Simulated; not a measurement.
**AlN (P6_3mc):V_N, thermodynamic levels from a 72-atom cell**

Charge states of V_N in AlN (P6_3mc), set against the band edges. Model: a cell of 72 host atoms with 1 N taken out.

Program: an electronic-structure code. Level of theory: place-levels on r2SCAN runs: charge-transition levels and formation energies with image-charge correction and potential alignment at the atomic sites; PAW set soft_1. Results are calculated unless marked as measured.

## Step 1: Starting point

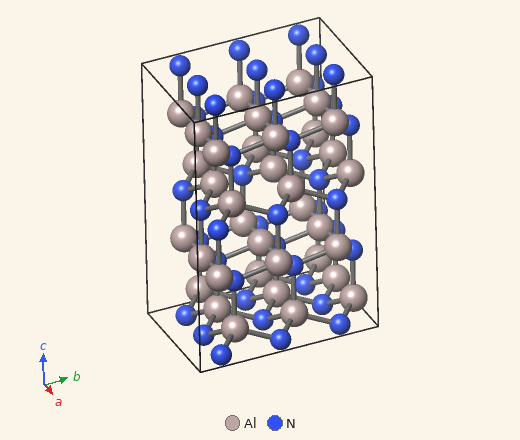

The starting structure, seen slightly off an axis (aluminium light grey, nitrogen blue). Some periodic images of atoms are drawn too.

The cell holds 71 atoms: 36 Al and 35 N. Its edges and angles: a = 9.180 Å, b = 9.180 Å, c = 9.807 Å, α = 90.0°, β = 90.0°, γ = 120.0°. It derives from AlN (space group P6_3mc). Nearest the centre at fractional (0.556, 0.444, 0.440): Al57 at 1.86 Å, Al26 at 1.86 Å, Al34 at 1.86 Å, Al33 at 1.87 Å, N63 at 3.02 Å, N32 at 3.02 Å, N39 at 3.02 Å, N28 at 3.02 Å.

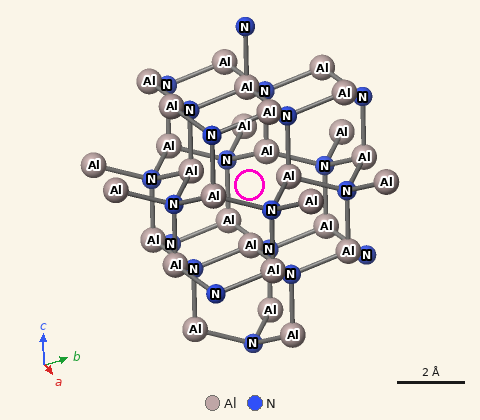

The atoms within 5 Å of the centre. A ring marks the centre wherever it is empty.

Structure file:

```xyz
71
Lattice="9.1798 0.0000 0.0000 -4.5899 7.9499 0.0000 0.0000 0.0000 9.8071" Properties=species:S:1:pos:R:3 pbc="T T T"
Al    1.5300    0.8833    2.4479
Al    0.0000    1.7666    4.8997
N     1.5300    0.8833    4.3190
N     0.0000    1.7666    1.8673
Al    1.5300    0.8833    7.3514
Al    0.0000    1.7666    9.8032
N     1.5300    0.8833    9.2226
N     0.0000    1.7666    6.7708
Al    0.0000    3.5333    2.4479
Al   -1.5300    4.4166    4.8997
N     0.0000    3.5333    4.3190
N    -1.5300    4.4166    1.8673
Al    0.0000    3.5333    7.3514
Al   -1.5300    4.4166    9.8032
N     0.0000    3.5333    9.2226
N    -1.5300    4.4166    6.7708
Al   -1.5300    6.1833    2.4479
Al   -3.0599    7.0666    4.8997
N    -1.5300    6.1833    4.3190
N    -3.0599    7.0666    1.8673
Al   -1.5300    6.1833    7.3514
Al   -3.0599    7.0666    9.8032
N    -1.5300    6.1833    9.2226
N    -3.0599    7.0666    6.7708
Al    4.5899    0.8833    2.4479
Al    3.0599    1.7666    4.8997
N     4.5899    0.8833    4.3190
N     3.0599    1.7666    1.8673
Al    4.5899    0.8833    7.3514
Al    3.0599    1.7666    9.8032
N     4.5899    0.8833    9.2226
N     3.0599    1.7666    6.7708
Al    3.0599    3.5333    2.4479
Al    1.5300    4.4166    4.8997
N     1.5300    4.4166    1.8673
Al    3.0599    3.5333    7.3514
Al    1.5300    4.4166    9.8032
N     3.0599    3.5333    9.2226
N     1.5300    4.4166    6.7708
Al    1.5300    6.1833    2.4479
Al    0.0000    7.0666    4.8997
N     1.5300    6.1833    4.3190
N     0.0000    7.0666    1.8673
Al    1.5300    6.1833    7.3514
Al    0.0000    7.0666    9.8032
N     1.5300    6.1833    9.2226
N     0.0000    7.0666    6.7708
Al    7.6498    0.8833    2.4479
Al    6.1198    1.7666    4.8997
N     7.6498    0.8833    4.3190
N     6.1198    1.7666    1.8673
Al    7.6498    0.8833    7.3514
Al    6.1198    1.7666    9.8032
N     7.6498    0.8833    9.2226
N     6.1198    1.7666    6.7708
Al    6.1198    3.5333    2.4479
Al    4.5899    4.4166    4.8997
N     6.1198    3.5333    4.3190
N     4.5899    4.4166    1.8673
Al    6.1198    3.5333    7.3514
Al    4.5899    4.4166    9.8032
N     6.1198    3.5333    9.2226
N     4.5899    4.4166    6.7708
Al    4.5899    6.1833    2.4479
Al    3.0599    7.0666    4.8997
N     4.5899    6.1833    4.3190
N     3.0599    7.0666    1.8673
Al    4.5899    6.1833    7.3514
Al    3.0599    7.0666    9.8032
N     4.5899    6.1833    9.2226
N     3.0599    7.0666    6.7708
```

Screening for the image-charge correction: ε∞ = (4.49, 4.49, 4.72), ε0 = (8.15, 8.15, 9.65), computed on the host (DFPT, PBEsol, on the r2SCAN cell), and a cell off the functional's own equilibrium shifts the ionic part.

The relaxed host is scaled by −1.5 % along all axes; the dielectric constants are those of the unstrained host.

The cell's shortest repeat is 9.2 Å.

## Step 2: The runs of each charge state

Levels follow from differences of total energies between charge states, each relaxed by itself.

Each atom starts 0.05 Å or so off its site in a random direction: a symmetric start keeps its symmetry, and would miss off-centre moves and Jahn–Teller distortions. Forces are taken at one point at (¼, ¼, ¼). The cell holds 1 electron more than the neutral one, with a uniform background that keeps it neutral on the whole.

The sampling was tested on the host first: at the k-points planned (1x1x1 shifted 0.25 0.25 0.25) its energy lies -0.014 eV an atom from the dense-mesh value, under the bound of 0.02 eV set for this test; that bounds the host's error, not the defect's.

One of the inputs; charge, spin and start change from state to state.

File qm1.relax_smeared/input.yaml:

```yaml
crystal:
  lattice:
    - [3.05992402, 3.0e-08, 0.0]
    - [-1.52996203, 2.64997192, 0.0]
    - [0.0, 0.0, 4.90356528]
  atoms:
    - { symbol: Al, position: [0.66666667, 0.33333333, 0.49920333] }
    - { symbol: Al, position: [0.33333333, 0.66666667, 0.99920333] }
    - { symbol: "N", position: [0.66666667, 0.33333333, 0.88079667] }
    - { symbol: "N", position: [0.33333333, 0.66666667, 0.38079667] }
  supercell: [3, 3, 2]
  defects: [{ vacancy: 34 }]
total_charge: -1
basis:
  ecutwfc: 500
  xc_grid: 2
hamiltonian:
  xc: r2scan
  pseudopotentials: { kind: paw, paw: { folder: soft_1 } }
kpoints:
  mp_grid: { grid: [1, 1, 1], shift: [0.25, 0.25, 0.25] }
scf:
  occupations: { method: fermi_dirac, width: 0.01 }
  max_iter: 100
output:
  forces: true
  charged_corrections: { epsilon: [4.49, 4.49, 4.72], static_epsilon: [8.15, 8.15, 9.65] }
relax:
  f_tol: 0.02
  max_steps: 80
  random_displacement: { amplitude: 0.05, seed: 3555 }
checkpoint:
  write: "../qm1.relax_smeared.run"
  compress: false
  write_wavefunctions: true
  write_every: 100000
```

Started as:

```sh
dft run input.yaml --threads 4 --pin off --max-ram 7536MiB --backend cpu --events-out ev --progress --plain --runs-dir out
```

Defect states can disperse in a cell of this size, so the energy is taken again at a 2×2×2 shifted mesh, on the relaxed structure.

The run of this state that the levels use, under r2SCAN:

File qm1.point/input.yaml:

```yaml
crystal:
  checkpoint: "../qm1.relax_smeared.run"
  host: checkpoint
total_charge: -1
basis:
  ecutwfc: 500
  xc_grid: 2
hamiltonian:
  xc: r2scan
  pseudopotentials: { kind: paw, paw: { folder: soft_1 } }
kpoints:
  mp_grid: { grid: [2, 2, 2], shift: [0.5, 0.5, 0.5] }
scf:
  occupations: { method: fermi_dirac, width: 0.01 }
  max_iter: 100
output:
  forces: true
  eigenvalues: true
  charged_corrections:
    epsilon: [4.49, 4.49, 4.72]
    static_epsilon: [8.15, 8.15, 9.65]
    defect_position: [0.555556, 0.444444, 0.440398]
  eigenstates: { localisation: true }
  populations: true
  band_densities: [{ bands: [v1, v1] }, { bands: [c1, c1] }]
  write_density: true
  write_potential: true
  volumetric_format: npy
checkpoint:
  read: "../qm1.relax_smeared.run"
  write: "../qm1.point.run"
  compress: false
  write_wavefunctions: false
  write_every: 100000
```

Relaxations under r2SCAN at one point at (¼, ¼, ¼); times on 4 threads of Arm Neoverse V1, shared host:

| charge | moment (μB) | occupations | outcome | steps | largest displacement against the far atoms (Å) | time |
| --- | --- | --- | --- | --- | --- | --- |
| −1 | 0 | fixed | not converged | - | - | 78 s |
| −1 | 0 | fermi-dirac | converged | 9 | 0.22 | 1.8 min |
| 0 | 1 | fixed | converged | 7 | 0.12 | 3.9 min |
| +1 | 0 | fixed | converged | 5 | 0.05 | 65 s |
| +2 | 1 | fixed | converged | 9 | 0.35 | 4.1 min |
| +3 | 0 | fixed | converged | 9 | 0.62 | 1.9 min |
| −1 | 2 | fixed | converged | 21 | 0.16 | 10 min |

Single points under r2SCAN at a 2×2×2 shifted mesh; times on 4 threads of Arm Neoverse V1, shared host:

| charge | moment (μB) | occupations | outcome | time |
| --- | --- | --- | --- | --- |
| −1 | 0 | fermi-dirac | converged | 75 s |
| 0 | 1 | fermi-dirac | converged | 3.3 min |
| +1 | 0 | fermi-dirac | converged | 70 s |
| +2 | 1 | fermi-dirac | converged | 3.2 min |
| +3 | 0 | fermi-dirac | converged | 71 s |
| −1 | 2 | fermi-dirac | converged | 3.3 min |

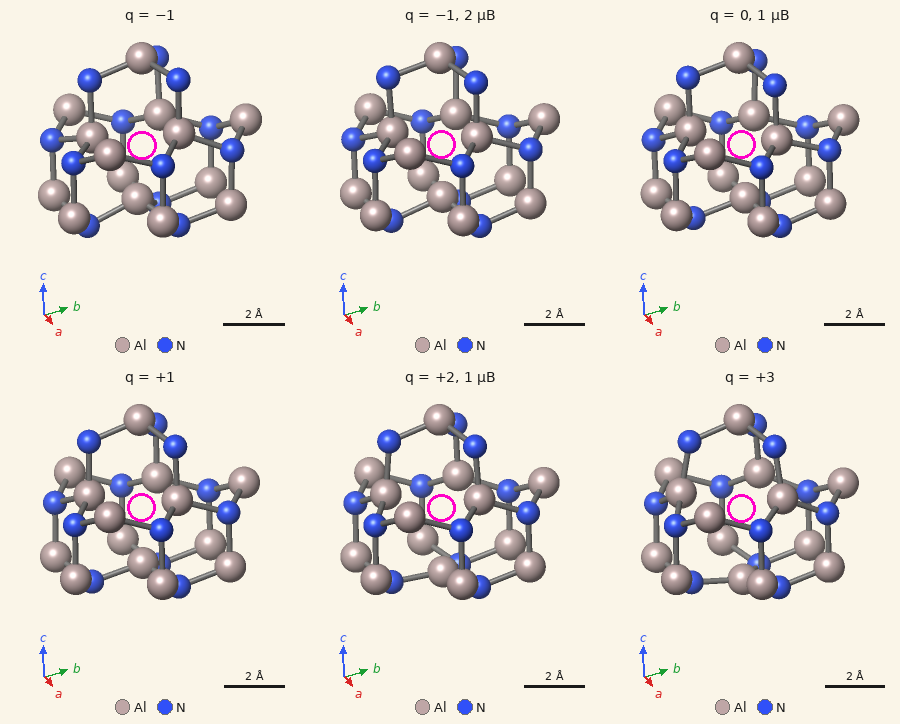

The structures near the centre after relaxation with r2SCAN, by charge. A ring marks the centre wherever it is empty.

Distances (Å) from the ideal centre to the nearest atoms after relaxation with r2SCAN:

| charge | moment (μB) | 1. | 2. | 3. | 4. | 5. | 6. |
| --- | --- | --- | --- | --- | --- | --- | --- |
| −1 | 0 | Al 1.70 | Al 1.74 | Al 1.81 | Al 1.83 | N 2.90 | N 2.95 |
| −1 | 2 | Al 1.72 | Al 1.74 | Al 1.74 | Al 1.80 | N 2.97 | Al 2.98 |
| 0 | 1 | Al 1.78 | Al 1.81 | Al 1.83 | Al 1.83 | N 2.95 | N 2.96 |
| +1 | 0 | Al 1.87 | Al 1.87 | Al 1.89 | Al 1.92 | N 3.00 | N 3.00 |
| +2 | 1 | Al 2.01 | Al 2.02 | Al 2.02 | Al 2.22 | N 3.02 | N 3.02 |
| +3 | 0 | Al 2.20 | Al 2.20 | Al 2.20 | Al 2.49 | N 3.04 | N 3.04 |

## Step 3: place-levels, r2SCAN

A charged cell interacts with its images and the background, and its potential has another zero than the host's. place-levels removes the first by a point-charge model, screened by the static dielectric constant since the ions have relaxed around the charge, and the second by comparing potentials at atoms far from the defect.

The host is a run of the defect-free crystal in the same cutoffs, grids and k-points, so that basis and sampling errors cancel in part in the differences. The host is run in a cell of 4 atoms on a matching mesh. Its band edges are searched through the zone by a band path, so the gap is smaller than, or equal to, that on the mesh. Chemical potentials are energies per atom of N (N2 molecule), run with the same functional and cutoff.

File levels.point.yaml:

```yaml
host:
  run: host.point.run
states: [qm1.point.run, q0_M1.point.run, qp1.point.run, qp2_M1.point.run, qp3.point.run, qm1_M2.point.run]
geometry_from:
  qm1.point.run: qm1.relax_smeared.run
  q0_M1.point.run: q0_M1.relax.run
  qp1.point.run: qp1.relax.run
  qp2_M1.point.run: qp2_M1.relax.run
  qp3.point.run: qp3.relax.run
  qm1_M2.point.run: qm1_M2.relax.run
  host.point.run: host.relax.run
chemical_potentials:
  "N":
    energy: -384.814403
    dataset: "<sha256 of the dataset>"
epsilon: [4.49, 4.49, 4.72]
static_epsilon: [8.15, 8.15, 9.65]
vertical:
  - { from: qm1.point.run, to: qm1.point_neutral.run }
  - { from: qp1.point.run, to: qp1.point_neutral.run }
  - { from: qp2_M1.point.run, to: qp2_M1.point_neutral.run }
  - { from: qp3.point.run, to: qp3.point_neutral.run }
  - { from: qm1_M2.point.run, to: qm1_M2.point_neutral.run }
```

Started as:

```sh
dft place-levels levels.point.yaml -- --threads 4 --pin off --max-ram 7536MiB
```

Numbers of over 12 decimals in the logs are rounded to 6 here.

What it wrote:

```text
[... repeated set-up lines and file paths are left out, and long positions are rounded to six places ...]
(+3/+2) 0.260 eV beneath the valence edge, in the valence band
(+2/+1) 0.097 eV above the valence edge, 5.200 eV under the conduction edge
(+1/0) 3.656 eV above the valence edge, 1.641 eV under the conduction edge
(0/-1) 4.248 eV above the valence edge, 1.049 eV under the conduction edge
formation energy of charge +3: +2.978 eV with the Fermi level at the valence edge
formation energy of charge +2: +2.718 eV with the Fermi level at the valence edge
formation energy of charge +1: +2.816 eV with the Fermi level at the valence edge
formation energy of charge 0: +6.471 eV with the Fermi level at the valence edge
formation energy of charge -1: +10.720 eV with the Fermi level at the valence edge
vertical -1 to 0: no energy, since no alignment is typed
  the change from vertical[0].from (qm1.point.run) to vertical[0].to (qm1.point_neutral.run): by its potential at epsilon [4.49, 4.49, 4.72] it stands at 0.541 0.460 0.451, with an rms radius of about 2.1 Å (1.0 1.3 1.3 Å across the planes of the cell's [...]
vertical +1 to 0: no energy, since no alignment is typed
  the change from vertical[1].from (qp1.point.run) to vertical[1].to (qp1.point_neutral.run): by its potential at epsilon [4.49, 4.49, 4.72] it stands at 0.525 0.451 0.449, with an rms radius of about 2.1 Å (1.3 1.0 1.2 Å across the planes of the cell's [...]
vertical +2 to 0: no energy, since no alignment is typed
  the change from vertical[2].from (qp2_M1.point.run) to vertical[2].to (qp2_M1.point_neutral.run): by its potential at epsilon [4.49, 4.49, 4.72] it stands at 0.538 0.465 0.442, with an rms radius of about 2.2 Å (1.1 1.1 1.5 Å across the planes of the cell's [...]
vertical +3 to 0: no energy, since no alignment is typed
  the change from vertical[3].from (qp3.point.run) to vertical[3].to (qp3.point_neutral.run): by its potential at epsilon [4.49, 4.49, 4.72] it stands at 0.514 0.480 0.484, with an rms radius of about 2.1 Å (1.3 1.4 0.9 Å across the planes of the cell's [...]
vertical -1 to 0: no energy, since no alignment is typed
  the change from vertical[4].from (qm1_M2.point.run) to vertical[4].to (qm1_M2.point_neutral.run): by its potential at epsilon [4.49, 4.49, 4.72] it stands at 0.546 0.480 0.451, with an rms radius of about 2.0 Å (1.1 1.5 0.8 Å across the planes of the cell's [...]
  edges by r2scan, gap 5.297 eV; the host is sampled to repeats of 18.36 Å
  the defect's cells are sampled to repeats of 18.36 Å, like sampling
  charge +3: -33058.9056 eV with its correction of +1.769 eV, at epsilon [8.15, 8.15, 9.65], aligned at sites: -0.2106 eV, mean over 33 atomic sites at or beyond 4.59 Å from the host's site at [0.5554, 0.4446, 0.4404] by the defect at [0.5556, 0.4444, [...]
  charge +2: -33051.7550 eV with its correction of +0.761 eV, at epsilon [8.15, 8.15, 9.65], aligned at sites: -0.1529 eV, mean over 33 atomic sites at or beyond 4.59 Å from the host's site at [0.5554, 0.4446, 0.4404] by the defect at [0.5556, 0.4444, [...]
  charge +1: -33044.2475 eV with its correction of +0.148 eV, at epsilon [8.15, 8.15, 9.65], aligned at sites: -0.1191 eV, mean over 33 atomic sites at or beyond 4.59 Å from the host's site at [0.5554, 0.4446, 0.4404] by the defect at [0.5556, 0.4444, [...]
  charge 0: +0.000 eV for its dipole among its images, +0.000 omitted
  charge -1: -33021.5233 eV with its correction of +0.342 eV, at epsilon [8.15, 8.15, 9.65], aligned at sites: -0.0755 eV, mean over 33 atomic sites at or beyond 4.59 Å from the host's site at [0.5554, 0.4446, 0.4404] by the defect at [0.5556, 0.4444, [...]
  charge -1: states[0] (qm1.point.run) stands 0.160 eV higher, with a moment of 0.00 μB against 2.00
  of states[4] (qp3.point.run): it parts from the run that its charge is read beside by 3 carriers, of which the mean alone is read, by its potential at epsilon [4.49, 4.49, 4.72], taken for that of held ions (one typed too small widens it): that is narrow, [...]
  of states[3] (qp2_M1.point.run): it parts from the run that its charge is read beside by 2 carriers, of which the mean alone is read, by its potential at epsilon [4.49, 4.49, 4.72], taken for that of held ions (one typed too small widens it): that is [...]
  of states[1] (q0_M1.point.run): its displacements don't fall off away from the defect: farther atoms stand 0.015 Å off the host's places. [...]
  of states[5] (qm1_M2.point.run): it parts from the run at its places by a charge that spreads by about 1.5 Å along one vector (1.4 Å or more is wide), by its potential at epsilon [4.49, 4.49, 4.72], taken for that of held ions (one typed too small widens [...]
  of states[0] (qm1.point.run): its displacements don't fall off away from the defect: farther atoms stand 0.032 Å off the host's places. [...]
  of vertical[0].from (qm1.point.run): its displacements don't fall off away from the defect: farther atoms stand 0.032 Å off the host's places. [...]
  of vertical[0].to (qm1.point_neutral.run): its displacements don't fall off away from the defect: farther atoms stand 0.032 Å off the host's places. [...]
  of vertical[1].to (qp1.point_neutral.run): stability_check_not_made
  of vertical[2].from (qp2_M1.point.run): stability_check_not_made; [...]
  of vertical[2].to (qp2_M1.point_neutral.run): stability_check_not_made
  of vertical[3].from (qp3.point.run): it parts from the run that its charge is read beside by 3 carriers, of which the mean alone is read, by its potential at epsilon [4.49, 4.49, 4.72], taken for that of held ions (one typed too small widens it): that is [...]
  of vertical[3].to (qp3.point_neutral.run): stability_check_not_made
  of vertical[4].from (qm1_M2.point.run): its displacements don't fall off away from the defect: farther atoms stand 0.013 Å off the host's places. [...]
  of vertical[4].to (qm1_M2.point_neutral.run): its displacements don't fall off away from the defect: farther atoms stand 0.013 Å off the host's places. [...]
```

Run time: 0.81 s. Hardware: 4 threads of Arm Neoverse V1, shared host.

(Part 1 of 2 ends here.)

[Logs are printed without paths, hosts, clocks, repeated set-up lines and the standing remarks that a program may print on its own settings, such as how far it seeks lower states.]

[Hosts, paths, dates, database ids (printed as entryN), source tags and the programs' standing remarks are cut or masked in the printed files.]

[Where a table of states has a column of steps, it counts the stored structures, which are thinned; the runs took as many ionic steps or more.]

[A defect's name tells the site on which it was built; relaxed atoms can leave that site.]

[For some hosts the program warned that the k-mesh of the response run may be too coarse for force constants and the static dielectric constant; such warnings are not shown here.]
